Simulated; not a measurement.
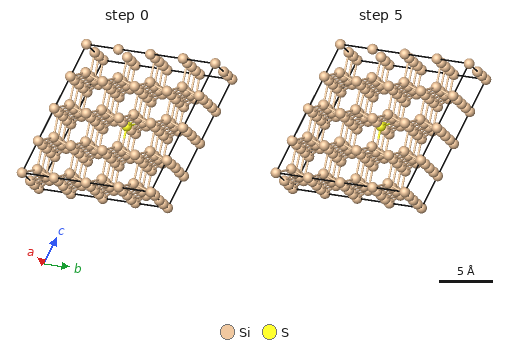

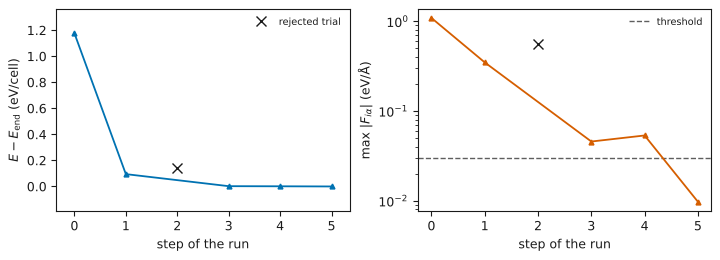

First and last geometry of a relaxation of a defect cell of composition Si127S, with the history of the run. A ball-and-stick model of the cell of the calculation, seen from a free direction.

The calculation used DFT, PBEsol, PAW, plane waves. (plane-wave cutoff 420 eV; k-point mesh 1 × 1 × 1; mesh shifted by (0.25, 0.25, 0.25); no spin polarisation; atoms relaxed in a fixed cell; force threshold 0.03 eV/Å; at most 80 steps)

### Did the run converge, and what did it change?

It converged. The energy falls by 1.177 eV per cell of the calculation in 4 accepted moves (5 points after the start). Largest force component: 1.1 eV/Å at the start, 0.0097 eV/Å at the end. The line search rejected the trial step at point 2 of the run, counted from 0. The largest moves, 0.12 Å, are those of Si atoms. By element the largest moves are Si 0.12 Å, S 0.03 Å. The cell stays as it was. Some distances before and after: S–Si 2.335 → 2.474 Å, S–Si 2.354 → 2.471 Å, Si–Si 2.418 → 2.320 Å, Si–Si 2.437 → 2.351 Å. Bond angles that change, for instance: Si–Si–Si 108.1° → 111.9°, Si–Si–Si 109.8° → 106.0°, Si–Si–S 110.5° → 107.0°. Cost: 15 s on 1 × NVIDIA GB300 Max-Q with 8 threads of Arm Neoverse-V2, peak memory 2.3 GiB.

```csv
step,"E − E(0), meV/atom","largest force component, eV/Å",note
0,0.00,1.0890,
1,-8.45,0.3481,
2,-8.07,0.5643,rejected
3,-9.18,0.0457,
4,-9.19,0.0534,
5,-9.20,0.0097,
```
